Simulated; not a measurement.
System: wurtzite AlAs, space group P6_3mc, 4 atoms in the cell, relaxed with r2SCAN; unstrained, a = 4.007 Å, c = 6.584 Å (hexagonal axes). The cell is strained along x with the other two lengths held, and the atoms are relaxed again with r2SCAN. Points keep the names of the unstrained cell; those that the strain makes unlike carry their reduced coordinates. Computed with an electronic-structure code: PBE, built-in PAW set, no spin polarisation, no spin-orbit coupling, 12×12×4 k mesh, 420 eV cutoff.

At 0 % the lowest conduction levels at the points plotted lie 1.76 eV (M (0 ½ 0)), 1.78 eV (Γ) and 1.76 eV (M (½ ½ 0)/(½ 0 0)) above the valence top at Γ.

Question: How does each level move from 0 % to +5 %?

Answer: M (0 ½ 0) falls by 0.47 eV, Γ falls by 0.49 eV and M (½ ½ 0)/(½ 0 0) stays within 0.01 eV. Unstrained, the M points are equivalent. At +5 % the lowest conduction level is 1.29 eV at M (0 ½ 0) and 1.76 eV at M (½ ½ 0)/(½ 0 0) above the valence top, a splitting of 0.48 eV, or 95 meV for each 1 % of strain on average.

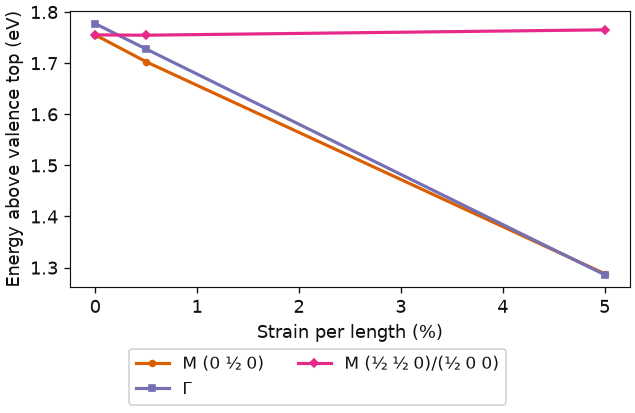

Lowest conduction level at each named k point, counted from the valence-band top at Γ.

| strain | M (0 ½ 0) (eV) | Γ (eV) | M (½ ½ 0)/(½ 0 0) (eV) |
| --- | --- | --- | --- |
| 0 % | 1.76 | 1.78 | 1.76 |
| +0.5 % | 1.70 | 1.73 | 1.75 |
| +5 % | 1.29 | 1.29 | 1.76 |

The strain splits the twofold valence top at Γ, and levels count from its highest part. Spin-orbit coupling is left out, which matters for As. LDA, GGA and most meta-GGA functionals understate gaps. The usual form of AlAs is zincblende.

Time and hardware: 3 timed runs behind this (PBE single point; inputs of 4 atoms) needed 6.3 to 14 s of wall time each, on 2 to 4 threads of Arm Neoverse V1 (where recorded). Some hosts were shared with other jobs. The program was a development build.
